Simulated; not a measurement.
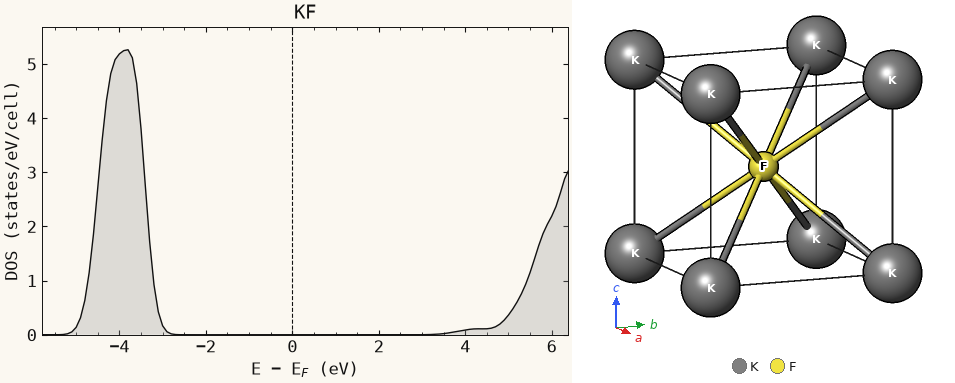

Density of states, beside the structure. Energies are counted from the Fermi level. The DOS curve is built from the levels of the k mesh with Gaussians 0.55 eV wide, which also blur the band edges; ripples of that width can come from the mesh.

The material is CsCl-type KF, space group Pm-3m (No. 221), 2 atoms in the cell, relaxed with r2SCAN; cubic a = 3.179 Å.

Level of theory: PBE, built-in PAW set, no spin polarisation, no spin-orbit coupling, 8×8×8 k mesh, 420 eV cutoff.

Metal or insulator, going by the density of states?

Answer. There is a gap; over the k points computed it is 6.82 eV.

Where is the tallest peak of the filled states in the window?

Answer. Within the window shown, the tallest peak of the filled states lies 0.4 eV under the valence-band top, at about 5.3 states per eV and cell.

LDA, GGA and most meta-GGA functionals understate gaps. The usual form of KF is rocksalt.

The PBE band structure behind this (2 atoms in its input) took 1.1 s of wall time on 2 threads of Arm Neoverse V1. The command was `dft run input.yaml --threads 2 --pin off --max-ram 2211MiB --backend cpu --events-out ev --progress --plain --runs-dir out`. The host was shared, and the program was a development build.
